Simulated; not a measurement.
# Run report: Ta, geometry relaxation

- system: Ta (I4₁/amd, 2 atoms in the cell)
- method: DFT, PBE, PAW with the program's default frozen-core files, scalar-relativistic, no spin polarisation

Its volume is 0.76 times that of the source entry. It belongs to a series of runs on one base structure; here: shape and atoms relaxed at 0.76 of the volume. Figures and captions count atoms from 1; the log counts them from 0 in places.

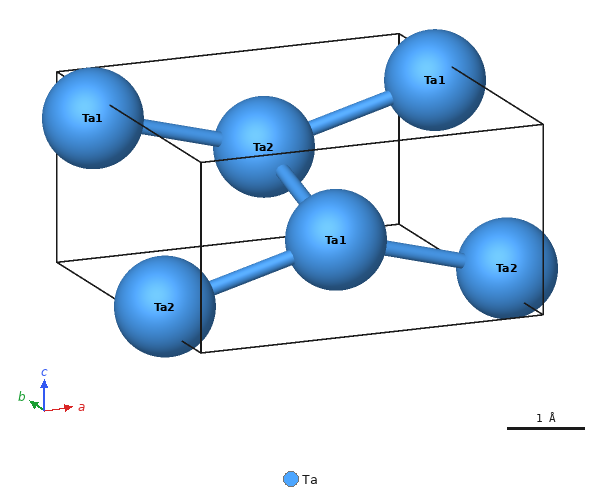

Figure 1. The starting structure (ball-and-stick view of the cell 2 times as large as that of the calculation, set on its symmetry axes, seen slightly off an axis; atoms are numbered from 1 in the order of the input). Near neighbours in the crystal (not all of them lie inside the picture): Ta has 6 Ta at 2.50 to 2.57 Å.

### Results in brief

| quantity | value |
| --- | --- |
| outcome | converged |
| space group (tolerance 0.01 Å) | I4₁/amd (141) |
| electrons treated | 26 |
| free energy | −19861.2812 eV |
| Fermi energy | 23.473 eV |
| pressure | 73.23 GPa |
| final volume | 29.92 Å³ |
| largest force (length of the vector) at the end | under 0.001 eV/Å |
| final cell | a = 3.632 Å, b = 3.632 Å, c = 3.632 Å, α = 97.37°, β = 97.37°, γ = 138.03° |
| hardware | 1 thread of Arm Neoverse V1, 24 GiB of memory available, shared host |
| wall time | 52 s |
| peak memory | 0.45 GiB |

Spin–orbit coupling is left out, which matters for Ta. The cell is under a pressure of 73 GPa at this level, so it is not at its volume of zero pressure.

### Input file
```yaml
crystal:
  lattice:
    - [-2.4131488146, 2.4131488146, 1.2844961083]
    - [2.4131488146, -2.4131488146, 1.2844961083]
    - [2.4131488146, 2.4131488146, -1.2844961083]
  atoms:
    - { symbol: Ta, position: [-0.375, -0.125, -0.25] }
    - { symbol: Ta, position: [0.375, 0.125, 0.25] }
kpoints:
  mp_grid: { grid: [17, 17, 17] }
scf:
  occupations: { method: fermi_dirac, width: 0.1 }
hamiltonian:
  xc: pbe
  pseudopotentials: { kind: paw }
output:
  forces: true
  stress: true
relax:
  f_tol: 0.005
  max_steps: 30
  cell: { stress_tol: 0.15, fix: [volume] }
```

Launched with:
```bash
dft run input.yaml --threads 1 --pin off --max-ram 2048MiB --backend cpu --events-out ev --progress --plain --runs-dir out
```

### The program's output
```
Engine: dft, aarch64-unknown-linux-gnu
Pseudopotentials: kind: paw
Pseudopotential: Ta, paw, valence charge 13, recommended cutoff 420 eV (normal), Ta.paw
Functional definition: PBE
  parameter kappa = 0.804
  parameter beta = 0.06672455060314922
  exchange = pbe_x(kappa = kappa, mu = beta*pi^2/3)
  correlation = pbe_c(beta = beta)
Crystal: 2 atoms, lattice volume = 29.920 Å³
Basis set: ecut = 420 eV, 585 PW (Γ), exchange–correlation on 50×50×50 points (8 copies of the dense FFT grid, shifted against one another)
Bands: 17, of which v1, the nominal top of the filled ones, is band 13 counted from 1 (12 counted from 0)
Symmetry: 16 space group operations
Space group: I41/amd (ITA 141), of the structure as read, at distance tolerance 3.1e-5 Å
k-points: 405 of 4913
Non-local potential: Ta, projectors of the file, l = 0: 3, l = 1: 2, l = 2: 2, l = 3: 1
PAW form: soft (Blöchl's): semilocal exchange-correlation on the pseudo side does not see the compensation charge
PAW one-centre angular grid: Ta, 590 points (default); XC on 64 Gauss nodes
Initial density: superposition of atomic densities (neutral atoms: chi_scale 0, normalization atom), corrected by the library's trained network
Initial wavefunctions: pseudopotential atomic-orbital guess
Functional: x = pbe(κ = 0.804, μ = 0.2195149727645171), c = pbe(β = 0.06672455060314922)
SCF iter   1: F=—  HF=-19861.295043 eV  |F-HF|=—  |Δ(HF+E_count)|=         —  Δρ=1.99e-2  dr2=7.19e-2  ethr=1.77e-3  ⟨swp⟩=5.4  Hψ=33102  notcnv=0
preconditioner: auto → none  [metal: Δε(μ)=0.011 eV  Ē_g=5.779 eV  σ=0.100 eV  W_gap=0.03  n_scr=8 (ndim 8)  ℏωp=21.5 eV  f_vac=0.000  D(μ)=1.78/eV (n_scr^D=16)  sad-step TF]
SCF iter   2: F=—  HF=-19861.280737 eV  |F-HF|=—  |Δ(HF+E_count)|=   1.43e-2  Δρ=1.18e-2  dr2=2.75e-2  ethr=2.76e-4  ⟨swp⟩=1.0  Hψ=10126  notcnv=0
SCF iter   3: F=—  HF=-19861.271874 eV  |F-HF|=—  |Δ(HF+E_count)|=   8.86e-3  Δρ=6.77e-4  dr2=4.92e-5  ethr=1.06e-4  ⟨swp⟩=2.0  Hψ=8868  notcnv=0
SCF iter   4: F=—  HF=-19861.271853 eV  |F-HF|=—  |Δ(HF+E_count)|=   2.07e-5  Δρ=8.61e-5  dr2=1.30e-6  ethr=1.89e-7  ⟨swp⟩=2.1  Hψ=11658  notcnv=0
iter 5 did not close the SCF: its close was put off for the readings that it lacked (scf_convergence_deferred on its scf_iter line)
SCF iter   5: F=-19861.271852 eV  HF=-19861.271852 eV  |F-HF|=2.29e-8  |Δ(HF+E_count)|=   3.72e-7  Δρ=1.20e-5  dr2=3.81e-8  ethr=4.98e-9  ⟨swp⟩=3.0  Hψ=12850  notcnv=0
SCF iter   6: F=-19861.271852 eV  HF=-19861.271852 eV  |F-HF|=5.86e-10  |Δ(HF+E_count)|=   1.34e-8  Δρ=2.92e-6  dr2=6.58e-10  ethr=1.47e-10  ⟨swp⟩=2.0  Hψ=24051  notcnv=0
SCF 1 converged in 6 iterations: F = -19861.271852 eV  dr2 = 6.58e-10
  greatest PAW one-centre occupation: 1.000 electrons in one spin orbital (limit 2), on the Ta atom at site 1 (counted from 0), in its partial waves of l = 0
relax step   1: F+E_penalty+E_count = -19861.27185248 eV  Δ(F+E_penalty+E_count) = +0.000e0 eV  max|allowed force component| = 1.041e-17 eV/Å  Δτ_max = 0.0000 Å  P = +73.604 GPa  Ω = 29.920 Å³  fix = [volume]  reactions: volume +73.604 GPa  (6 SCF iters, dr2 threshold 1.00e-7 eV, accepted)
Initial density: handed on by an earlier stage of this run
Initial wavefunctions: those handed on with the density
iter 1 solved again at ethr=1.26e-5 eV; its pass at ethr=3.10e-3 eV (dr2=3.26e-3 eV) is discarded
SCF iter   1: F=—  HF=-19861.281886 eV  |F-HF|=—  |Δ(HF+E_count)|=         —  Δρ=3.30e-3  dr2=3.16e-3  ethr=1.26e-5  ⟨swp⟩=1.7  Hψ=45844  notcnv=0
preconditioner: auto → none  [metal: Δε(μ)=0.007 eV  Ē_g=5.812 eV  σ=0.100 eV  W_gap=0.02  n_scr=8 (ndim 8)  ℏωp=21.5 eV  f_vac=0.000  D(μ)=1.79/eV (n_scr^D=16)]
SCF iter   2: F=—  HF=-19861.280749 eV  |F-HF|=—  |Δ(HF+E_count)|=   1.14e-3  Δρ=1.11e-3  dr2=2.38e-4  ethr=1.21e-5  ⟨swp⟩=2.4  Hψ=9605  notcnv=0
SCF iter   3: F=—  HF=-19861.280684 eV  |F-HF|=—  |Δ(HF+E_count)|=   6.51e-5  Δρ=2.29e-4  dr2=3.74e-6  ethr=9.17e-7  ⟨swp⟩=2.4  Hψ=9700  notcnv=0
SCF iter   4: F=—  HF=-19861.280686 eV  |F-HF|=—  |Δ(HF+E_count)|=   1.39e-6  Δρ=9.75e-6  dr2=8.83e-9  ethr=1.44e-8  ⟨swp⟩=2.4  Hψ=11907  notcnv=0
iter 5 did not close the SCF: its close was put off for the readings that it lacked (scf_convergence_deferred on its scf_iter line)
SCF iter   5: F=-19861.280686 eV  HF=-19861.280686 eV  |F-HF|=1.09e-11  |Δ(HF+E_count)|=   5.46e-9  Δρ=6.66e-7  dr2=3.94e-11  ethr=3.39e-11  ⟨swp⟩=2.3  Hψ=9897  notcnv=0
SCF iter   6: F=-19861.280686 eV  HF=-19861.280686 eV  |F-HF|=0.00e0  |Δ(HF+E_count)|=  2.18e-11  Δρ=4.46e-8  dr2=4.55e-13  ethr=1.00e-12  ⟨swp⟩=1.0  Hψ=15525  notcnv=0
SCF 2 converged in 6 iterations: F = -19861.280686 eV  dr2 = 4.55e-13
relax step   2: F+E_penalty+E_count = -19861.28068562 eV  Δ(F+E_penalty+E_count) = -8.833e-3 eV  max|allowed force component| = 3.469e-18 eV/Å  Δτ_max = 0.0000 Å  P = +73.167 GPa  Ω = 29.920 Å³  energy of the carried Pulay correction = -3.860e-6 eV  fix = [volume]  reactions: volume +73.167 GPa  (6 SCF iters, dr2 threshold 2.00e-7 eV, accepted)
Basis set: ecut = 420 eV, 569 PW (Γ), exchange–correlation on 50×50×50 points (8 copies of the dense FFT grid, shifted against one another)
iter 1 solved again at ethr=1.89e-7 eV; its pass at ethr=3.10e-3 eV (dr2=4.90e-5 eV) is discarded
SCF iter   1: F=—  HF=-19861.281202 eV  |F-HF|=—  |Δ(HF+E_count)|=         —  Δρ=5.91e-4  dr2=1.01e-4  ethr=1.89e-7  ⟨swp⟩=3.0  Hψ=44557  notcnv=0
eigensolver tolerance schedule calibrated: the retry pair's looser diagonalisation under-reported the residual by θ = 0.52 (0.12/decade); ethr = c·dr2/N_el runs at the constant in force after the calibration composes with the one it found (an armed cap, an earlier calibration), c = 6.7e-2
preconditioner: auto → none  [metal: Δε(μ)=0.002 eV  Ē_g=5.813 eV  σ=0.100 eV  W_gap=0.01  n_scr=8 (ndim 8)  ℏωp=21.5 eV  f_vac=0.000  D(μ)=1.79/eV (n_scr^D=16)]
SCF iter   2: F=—  HF=-19861.281166 eV  |F-HF|=—  |Δ(HF+E_count)|=   3.64e-5  Δρ=1.98e-4  dr2=7.59e-6  ethr=1.89e-7  ⟨swp⟩=2.5  Hψ=10893  notcnv=0
iter 3 did not close the SCF: its close was put off for the readings that it lacked (scf_convergence_deferred on its scf_iter line)
SCF iter   3: F=-19861.281164 eV  HF=-19861.281164 eV  |F-HF|=2.92e-8  |Δ(HF+E_count)|=   2.02e-6  Δρ=4.13e-5  dr2=1.22e-7  ethr=1.96e-8  ⟨swp⟩=2.3  Hψ=9993  notcnv=0
iter 4 did not close the SCF: its close was put off for the readings that it lacked (scf_convergence_deferred on its scf_iter line)
SCF iter   4: F=-19861.281164 eV  HF=-19861.281164 eV  |F-HF|=1.60e-10  |Δ(HF+E_count)|=   3.54e-8  Δρ=1.76e-6  dr2=2.90e-10  ethr=3.15e-10  ⟨swp⟩=2.7  Hψ=12275  notcnv=0
iter 5 did not close the SCF: its close was put off for the readings that it lacked (scf_convergence_deferred on its scf_iter line)
SCF iter   5: F=-19861.281164 eV  HF=-19861.281164 eV  |F-HF|=1.46e-11  |Δ(HF+E_count)|=  1.49e-10  Δρ=1.36e-7  dr2=2.88e-12  ethr=1.00e-12  ⟨swp⟩=2.3  Hψ=10037  notcnv=0
SCF iter   6: F=-19861.281164 eV  HF=-19861.281164 eV  |F-HF|=0.00e0  |Δ(HF+E_count)|=  1.46e-11  Δρ=2.93e-8  dr2=2.66e-13  ethr=1.00e-12  ⟨swp⟩=1.0  Hψ=15390  notcnv=0
SCF 3 converged in 6 iterations: F = -19861.281164 eV  dr2 = 2.66e-13
relax step   3: F+E_penalty+E_count = -19861.28116386 eV  Δ(F+E_penalty+E_count) = -4.782e-4 eV  max|allowed force component| = 1.041e-17 eV/Å  Δτ_max = 0.0000 Å  P = +73.227 GPa  Ω = 29.920 Å³  energy of the carried Pulay correction = -3.159e-6 eV  fix = [volume]  reactions: volume +73.227 GPa  (6 SCF iters, dr2 threshold 2.00e-7 eV, accepted)
Initial wavefunctions: pseudopotential atomic-orbital guess (no wavefunctions were taken with the density)
iter 1 solved again at ethr=3.81e-8 eV; its pass at ethr=3.10e-3 eV (dr2=9.91e-6 eV) is discarded
SCF iter   1: F=—  HF=-19861.281176 eV  |F-HF|=—  |Δ(HF+E_count)|=         —  Δρ=1.68e-4  dr2=2.07e-7  ethr=3.81e-8  ⟨swp⟩=3.7  Hψ=51403  notcnv=0
preconditioner: auto → none  [metal: Δε(μ)=0.003 eV  Ē_g=5.813 eV  σ=0.100 eV  W_gap=0.01  n_scr=8 (ndim 8)  ℏωp=21.5 eV  f_vac=0.000  D(μ)=1.79/eV (n_scr^D=16)]
SCF iter   2: F=—  HF=-19861.281186 eV  |F-HF|=—  |Δ(HF+E_count)|=   1.03e-5  Δρ=8.41e-5  dr2=5.10e-8  ethr=7.95e-10  ⟨swp⟩=1.7  Hψ=7764  notcnv=0
iter 3 did not close the SCF: its close was put off for the readings that it lacked (scf_convergence_deferred on its scf_iter line)
SCF iter   3: F=-19861.281190 eV  HF=-19861.281190 eV  |F-HF|=1.13e-10  |Δ(HF+E_count)|=   3.38e-6  Δρ=6.85e-7  dr2=2.48e-11  ethr=1.96e-10  ⟨swp⟩=1.2  Hψ=7135  notcnv=0
iter 4 did not close the SCF: its close was put off for the readings that it lacked (scf_convergence_deferred on its scf_iter line)
SCF iter   4: F=-19861.281190 eV  HF=-19861.281190 eV  |F-HF|=3.64e-12  |Δ(HF+E_count)|=  1.42e-10  Δρ=8.46e-8  dr2=6.64e-13  ethr=1.00e-12  ⟨swp⟩=2.3  Hψ=9994  notcnv=0
iter 5 did not close the SCF: its close was put off for the readings that it lacked (scf_convergence_deferred on its scf_iter line)
SCF iter   5: F=-19861.281190 eV  HF=-19861.281190 eV  |F-HF|=2.18e-11  |Δ(HF+E_count)|=  7.28e-12  Δρ=1.79e-8  dr2=4.60e-14  ethr=1.00e-12  ⟨swp⟩=1.0  Hψ=6885  notcnv=0
iter 6 did not close the SCF: its close was put off for the readings that it lacked (scf_convergence_deferred on its scf_iter line)
SCF iter   6: F=-19861.281190 eV  HF=-19861.281190 eV  |F-HF|=0.00e0  |Δ(HF+E_count)|=    0.00e0  Δρ=3.82e-9  dr2=2.58e-15  ethr=1.00e-12  ⟨swp⟩=1.0  Hψ=6885  notcnv=0
SCF iter   7: F=-19861.281190 eV  HF=-19861.281190 eV  |F-HF|=3.64e-12  |Δ(HF+E_count)|=    0.00e0  Δρ=8.80e-10  dr2=1.36e-16  ethr=1.00e-12  ⟨swp⟩=1.2  Hψ=15501  notcnv=0
SCF 4 converged in 7 iterations: F = -19861.281190 eV  dr2 = 1.36e-16
relax step   4: F+E_penalty+E_count = -19861.28118965 eV  Δ(F+E_penalty+E_count) = -2.579e-5 eV  max|allowed force component| = 1.388e-17 eV/Å  Δτ_max = 0.0000 Å  P = +73.226 GPa  Ω = 29.920 Å³  fix = [volume]  reactions: volume +73.226 GPa  stress off target by 2.15e-2 GPa on what of the cell is left free  SCF on the basis re-selected at this cell (its energy is not comparable with the rows above)  (7 SCF iters)
```

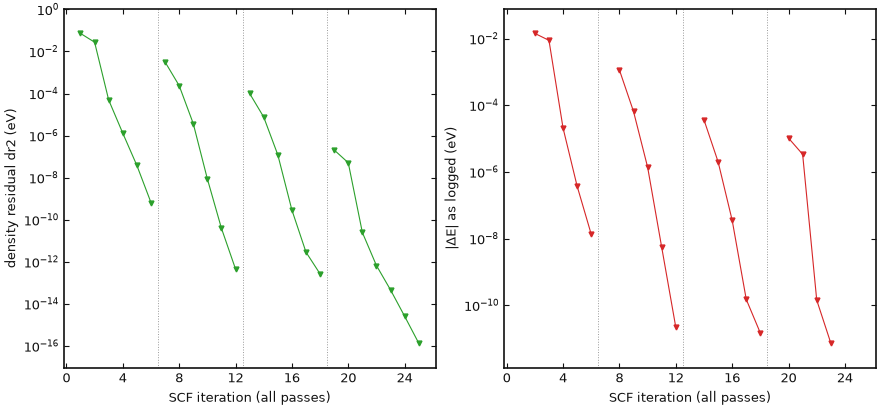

Figure 2. Convergence of the self-consistent field: density residual dr2 and size of the energy change against the SCF iteration. The dotted lines part the SCF passes of the relaxation: geometry steps, rejected trials and re-solves on a re-selected basis. The passes take 6, 6, 6 and 7 iterations.

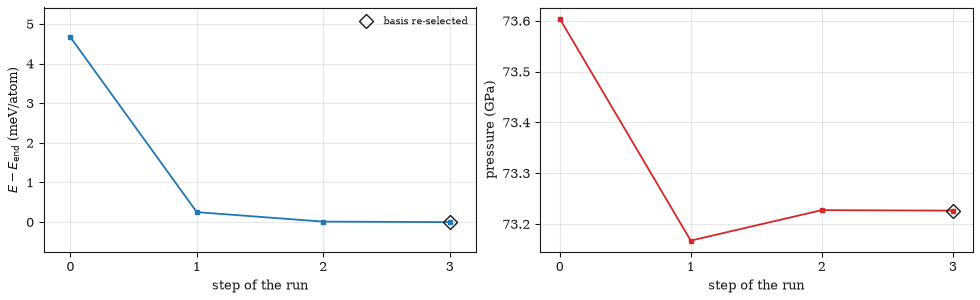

Figure 3. Progress of the relaxation, step by step (the first geometry is step 0 here and step 1 in the log).

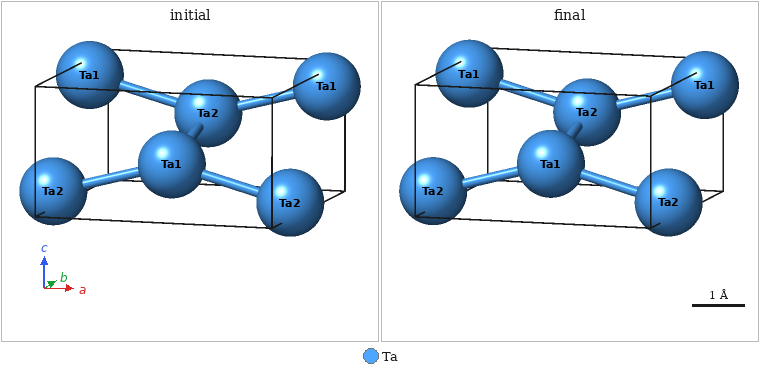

Figure 4. Before (left) and after (right) the relaxation, at one scale (ball-and-stick view of the cell 2 times as large as that of the calculation, set on its symmetry axes, seen slightly off an axis). No atom moves by more than 0.005 Å relative to the cell. The drawn cell changes at constant volume: a = b 4.826 → 4.796 Å (−0.6 %), c 2.569 → 2.602 Å (+1.3 %). Distances before and after: Ta1–Ta1 2.569 → 2.602 Å, Ta1–Ta2 2.497 → 2.485 Å. The space group stays I4_1/amd (No. 141). After 2 geometry steps the energy has fallen by 4.7 meV per atom. All forces vanish by symmetry, so only the cell relaxes. Pressure: 73.60 GPa at the start and 73.23 GPa at the end. A last SCF at the same geometry on a re-selected plane-wave basis shifts the energy by next to nothing (0.0 meV per atom). (Atoms are counted from 1 in the order of the input.)

```
basis re-selected at this cell: Δ(F+E_penalty+E_count) = -2.579e-5 eV, ΔP = -0.001 GPa vs the last step (what re-selecting the basis moved, of the pressure what is left beyond the Pulay correction that the steps carried, after the strain that the cell walked since its last selection, with what the two solves' SCF thresholds leave and, on support functions, any second-order correction that the steps lacked; it is no measure of the basis error at this ecutwfc). This SCF's stress stands 2.15e-2 GPa from its target on what of the cell is left free (relax.cell.stress_tol is 1.50e-1 GPa) and its largest allowed force component is 1.39e-17 eV/Å (relax.f_tol is 5.00e-3 eV/Å): within both
SCF converged after 7 iterations
Free energy (F): -19861.281190 eV
Harris-Foulkes:  -19861.281190 eV  (|F-HF|=3.64e-12)
Internal energy: -19861.223673 eV  (E = F + TS)
E sigma→0 (E₀):  -19861.252431 eV
Entropy (-TS):   -0.057517 eV (-28.758 meV/atom)
Fermi energy:    23.473307 eV
--- Per-component energies (eV) ---
  E_band       = -95.682021
  E_kinetic    = 753.018919
  E_local      = -938.529349  (includes V_loc(G=0)·N_el)
  E_nonlocal   = 38.405680
  E_hartree    = 349.426233
  E_xc         = -442.968455
  E_vxc        = -416.205435  (∫ρ·V_xc dr)
  E_paw        = -16797.680951  (= ΣΔE_a)
  E_vpaw       = -231.224620  (= ΣTr[D̂ρ^β])
  E_aug_tail   = 0.000319  (compensation charges beyond the density's cutoff)
  E_ewald      = -2822.896068
  E_smearing   = -0.057517  (= −TS)
  E_closure    = 0.000000  (closes the sum)
  Σ components = -19861.281190   (vs F -19861.281190, Δ=0.00e0)
--- Forces (eV/Å), atoms counted from 1 ---
  atom   1  Ta     0.00000000     0.00000000     0.00000000
  atom   2  Ta     0.00000000    -0.00000000     0.00000000
  max |Σ_I F_I| component: 0.00e0 eV/Å
--- Stress (GPa, compression-positive) ---
       73.237186       0.000000      -0.000000
        0.000000      73.237186      -0.000000
        0.000000      -0.000000      73.204935
  P = ⅓ Tr σ = 73.2264 GPa (732.264 kbar)
--- Relaxed structure (3 steps of the walk, 3 accepted, 1 SCFs on fresh bases) ---
  F+E_penalty+E_count = -19861.28118965 eV   max|allowed force component| = 1.388e-17 eV/Å   (the final SCF, on the basis selected at the relaxed cell)
  cell:  # Å, volume = 29.9200 Å³
    - [-2.3979977350483725, 2.3979977350483725, 1.3007788457458858]
    - [2.3979977350483725, -2.3979977350483725, 1.3007788457458858]
    - [2.3979977350483725, 2.3979977350483725, -1.3007788457458858]
  atoms:
    - { symbol: Ta, position: [-0.37500000000000006, -0.12499999999999996, -0.25000000000000006] }
    - { symbol: Ta, position: [0.37500000000000006, 0.12499999999999996, 0.25000000000000006] }
```

### Trajectory as extended XYZ (Å, eV, eV/Å), 4 frames, from step=1 to step=4
```
2
Lattice="-2.4131 2.4131 1.2845 2.4131 -2.4131 1.2845 2.4131 2.4131 -1.2845" Properties=species:S:1:pos:R:3:forces:R:3 step=1 energy=-19861.27185 pressure_GPa=73.60
Ta    0.0000   -1.2066   -0.3211    0.0000   0.0000   0.0000
Ta    0.0000    1.2066    0.3211    0.0000   0.0000   0.0000
2
Lattice="-2.3947 2.3947 1.3044 2.3947 -2.3947 1.3044 2.3947 2.3947 -1.3044" Properties=species:S:1:pos:R:3:forces:R:3 step=2 energy=-19861.28069 pressure_GPa=73.17
Ta    0.0000   -1.1973   -0.3261    0.0000   0.0000   0.0000
Ta    0.0000    1.1973    0.3261    0.0000   0.0000   0.0000
2
Lattice="-2.3980 2.3980 1.3008 2.3980 -2.3980 1.3008 2.3980 2.3980 -1.3008" Properties=species:S:1:pos:R:3:forces:R:3 step=3 energy=-19861.28116 pressure_GPa=73.23
Ta    0.0000   -1.1990   -0.3252    0.0000   0.0000   0.0000
Ta    0.0000    1.1990    0.3252    0.0000   0.0000   0.0000
2
Lattice="-2.3980 2.3980 1.3008 2.3980 -2.3980 1.3008 2.3980 2.3980 -1.3008" Properties=species:S:1:pos:R:3:forces:R:3 step=4 energy=-19861.28119 pressure_GPa=73.23
Ta    0.0000   -1.1990   -0.3252    0.0000   0.0000   0.0000
Ta    0.0000    1.1990    0.3252    0.0000   0.0000   0.0000
```
